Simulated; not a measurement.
Ge

Input

```
crystal:
  lattice:
    - [0.0, 2.787414, 2.860231]
    - [2.787414, 0.0, 2.860231]
    - [2.787414, 2.787414, 0.0]
  atoms:
    - { symbol: Ge, position: [0.0, 0.0, 0.0] }
    - { symbol: Ge, position: [0.25, 0.25, 0.25] }
scf:
  occupations: { method: gaussian, width: 0.01 }
  n_extra_bands: 8
output:
  eigenvalues: true
  eigenstates: { kpoints: [[0, 0, 0], [0.5, 0.5, 0.5]], e_range: [-1.2, 1.6] }
  write_density: true
  write_potential: true
  elf: true
  volumetric_format: npy
hamiltonian:
  xc: r2scan
  pseudopotentials: { kind: paw_fr }
kpoints:
  mp_grid: { grid: [10, 10, 10] }
magnetization:
  noncollinear: true
  spin_orbit: true
```

Launched as:

```sh
dft run input.yaml --threads 8 --pin off --max-ram 16384MiB --backend cpu --events-out ev --progress --plain --runs-dir out
```

Below, planes, directions and counts refer to the conventional cell (a = 3.94 Å, b = 3.94 Å, c = 5.72 Å, α = 90.00°, β = 90.00°, γ = 90.00°).

Space group I4₁/amd; a generated structure, not necessarily the stable one.

Computed with an electronic-structure code, DFT r2SCAN, spin-orbit coupling, plane waves, PAW.

### Predict the valence pseudo-density and electron localisation function between the atoms.

Ge–Ge (2.44 Å): ρ is about 0.53 e/Å³ halfway; the ELF peaks at about 0.80 between the atoms; localised, covalent bonding.

### Metal or insulator at this level of theory?

It is gapped, with a Kohn–Sham gap of 0.35 eV on the k-point mesh (the band edges may lie off the mesh, which would make the gap smaller).

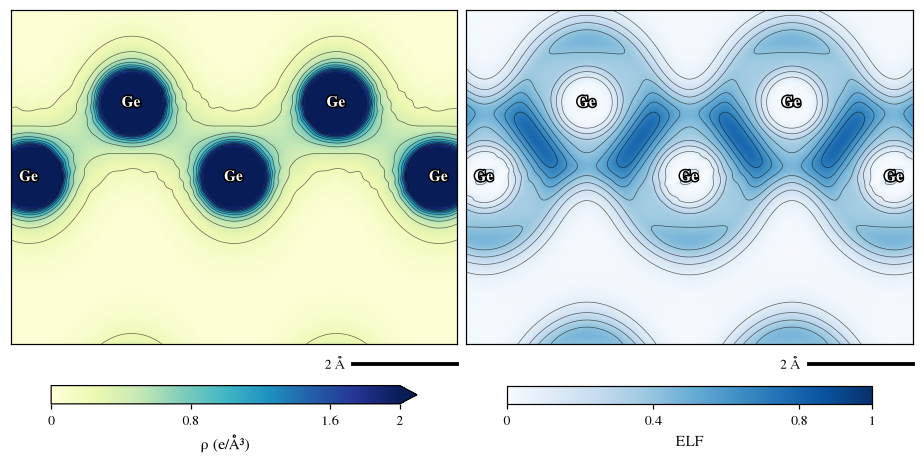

Computed valence pseudo-density and electron localisation function on the (100) plane of the conventional cell, in this order. 

Core electrons are frozen (PAW), and the valence fields are smoothed inside the atomic spheres.

The r2SCAN single point with spin-orbit coupling behind this (2 atoms in its input) took 13 s (wall time) on 8 threads of Intel Xeon Platinum 8375C (Ice Lake), with a peak memory of 0.96 GiB. The host was shared, so the time is rough. The program was a development build.
